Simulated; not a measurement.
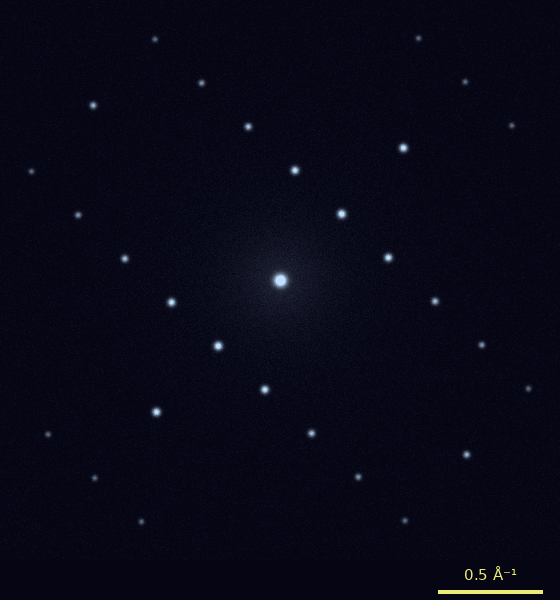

Computed electron diffraction pattern, 300 kV, single scattering only, B = 0.8 Å².

Candidate phases (model or computed cells):
A. Ba, space group Fd-3m (No. 227), a = 9.88 Å
B. Fe, space group P6_3/mmc (No. 194), a = 2.408 Å, c = 3.802 Å (hexagonal axes)
C. Os, space group Pm-3n (No. 223), a = 4.929 Å
D. Fe, space group Pm-3n (No. 223), a = 4.589 Å

Identify the phase and the zone axis.

Candidate D (Fe), along [110] or an equivalent direction. The spots form a rectangular net whose two shortest vectors correspond to d = 3.24 Å and 2.29 Å, 90.0° apart. They index as 1 -1 0 (itself too weak to see) and 0 0 2; no zone of the other candidates with indices up to 3 has this net. Some points of the net are extinct or too weak to see.

Time and hardware: 4 timed runs behind this (inputs of 2 to 8 atoms) took 2.7 to 89 s of wall time each, on 2 to 4 threads of AMD EPYC 9R14 (Zen 4) or Arm Neoverse V1. The hosts were shared with other jobs. The program was a development build.
